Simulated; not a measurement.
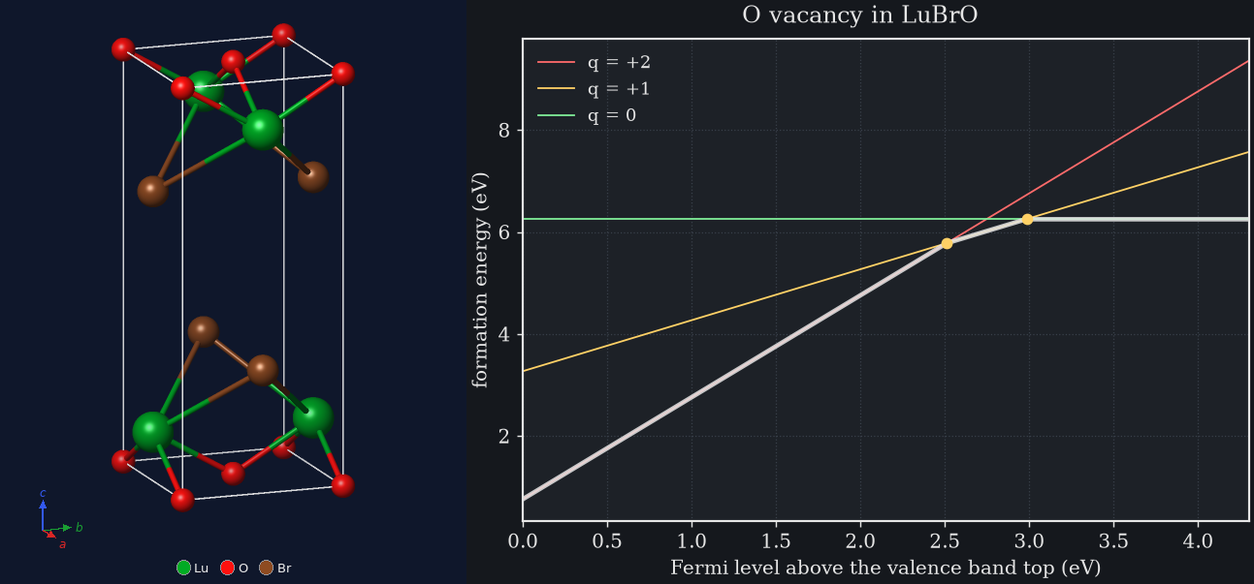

Caption: Formation energy of each charge state against the Fermi level for O vacancy in LuBrO. The thick line follows the lowest charge state; the axis spans the host's computed gap. The cell is drawn beside the plot.

The stable charge changes at 2.51 eV (+2/+1) and 2.98 eV (+1/0) above the valence band top. Of the charges run, the lowest is +2 at the valence band top, +2 at mid-gap and 0 at the conduction band bottom, 4.30 eV higher. With the Fermi level at mid-gap the formation energy is 5.1 eV against the elements' standard states.

How it was computed, with an electronic-structure code: plane-wave DFT with PAW datasets, no spin-orbit coupling: charge states of a defect in a supercell, each relaxed, energies with the Fermi level at the host's valence band top, point-charge and alignment terms added, levels over that top; states with a carrier in a band of the host get no energy and no level, and a charge is named only where none of them lies lower; host gap over the whole zone. Level: PBE.

```
                setting                         value
host atoms in supercell                            24
            wave cutoff                        420 eV
                 k mesh                         2×2×2
                k shift  (0.5, 0.5, 0.5) (mesh steps)
                xc grid                             2
      gaussian smearing                       0.02 eV
     start displacement                        0.03 Å
   electrons started on               no chosen atoms
               host gap                      4.301 eV
```

Cell as given: a = 3.781 Å, b = 3.781 Å, c = 9.402 Å, α = 90.00°, β = 90.00°, γ = 90.00°; 6 atoms.

Caveats: net starting moment lost; potential alignment in doubt; random start near the defect, other minima possible; small supercell.

Wall-clock times: PBE single point (24 atoms), 1.4 s; PBE relaxation (3 runs, 23 atoms), 50 to 87 s each. They ran on 8 threads of Intel Xeon 6975P-C (Granite Rapids). Launch command: `dft run input.yaml --threads 8 --pin off --max-ram 14336MiB --backend cpu --events-out ev --progress --plain --runs-dir out`. The times give a sense of scale, and aren't a controlled comparison. The machines were shared with other jobs. The program was a development build.
